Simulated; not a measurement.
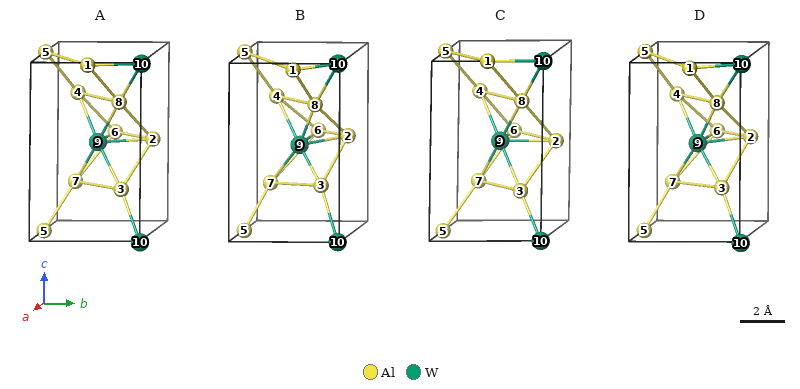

4 geometries from one relaxation of crystalline Al₄W (a generated structure, set up in P1) (coarse preliminary run), in shuffled order. The picture is a ball-and-stick view of the cell of the calculation, seen slightly off an axis.

These are results of an electronic-structure code, DFT PBE, scalar-relativistic, plane waves, PAW, not measurements. Settings: plane-wave cutoff 420 eV; k-point mesh 4 × 4 × 4; occupations gaussian; smearing width 0.2 eV; no spin polarisation; cell and atoms relaxed; force threshold 0.025 eV/Å; at most 60 steps.

Put them in the order of the run, from the start to the converged end.

Answer. B, D, A, C. They are steps 0, 1, 2, 5, at +637 meV per atom, +175 meV per atom, +36.6 meV per atom relative to the last. After 4 accepted moves (5 points after the start) the energy has fallen by 637 meV per atom. The largest force component goes from 8.7 to 0.0016 eV/Å. The pressure goes from 13.16 to 0.00 GPa. The SCF was repeated once at an unchanged geometry on a basis and grid sized afresh for the cell, which shifted the energy by 0.2 meV per atom at most. The largest move relative to the cell is that of Al1, 0.52 Å roughly along [1 −3 2]. Largest moves by element: Al 0.52 Å, W 0.27 Å. The volume changes by +3.0 %, with a 5.092 → 5.123 Å (+0.6 %), b 5.073 → 5.123 Å (+1.0 %), c 8.296 → 8.373 Å (+0.9 %), α 91.2° → 90.0°, β 90.7° → 90.0°, γ 110.2° → 109.5°. Near-neighbour distances that change, for instance: Al2–Al6 2.313 → 2.957 Å, Al1–W10 2.087 → 2.561 Å, Al1–W10 (another image) 3.025 → 2.561 Å, Al1–Al8 2.499 → 2.959 Å. Among the angles between lasting bonds that change: W9–Al2–W9 152.8° → 179.9°, Al4–Al2–W9 147.1° → 125.2°, Al2–Al3–Al7 110.8° → 90.0°. The space group (tolerance 0.01 Å) goes from P1 (No. 1) to Im-3m (No. 229).

Run time: the PBE cell relaxation behind this (10 atoms in its input) took 2 min of wall time on one thread of Arm Neoverse V2, with a peak memory of 0.51 GiB. Launch command: `dft run input.yaml --threads 1 --pin off --max-ram 2560MiB --backend cpu --events-out ev --progress --plain --runs-dir out`. The host was shared with other jobs. The program was a development build.
